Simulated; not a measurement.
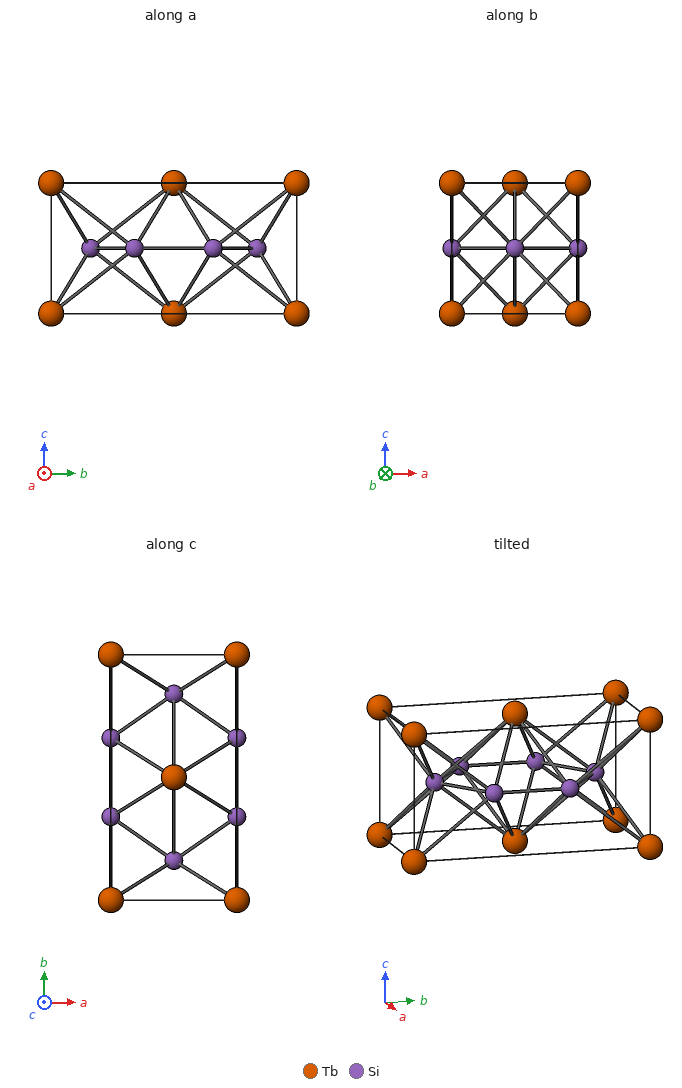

This ball-and-stick model is shown along the a axis, along the b axis, along the c axis and slightly off an axis. Lines trace the edges of the conventional unit cell.

Lattice parameters: a = 3.868 Å, b = 7.533 Å, c = 4.006 Å, α = 90.00°, β = 90.00°, γ = 90.00°.

Transcribe the picture into a table of Wyckoff sites, with free fractional coordinates to two decimals.

Space group Cmmm (No. 65).
| atom | site | x | y | z |
| --- | --- | --- | --- | --- |
| Tb | 2a | 0.00 | 0.00 | 0.00 |
| Si | 4j | 0.00 | 0.66 | 0.50 |

The starting point was a random cell made by a generator, so it need not be a real form of the compound. The geometry was optimised with DFT PBE, scalar-relativistic, plane waves, PAW; 4f electrons in the core of a trivalent norm-conserving potential.

Timing: the PBE cell relaxation behind this (3 atoms in its input) took 4.4 min on one thread of Arm Neoverse V2, with a peak memory of 0.84 GiB. The host was shared with other jobs. The program was a development build.
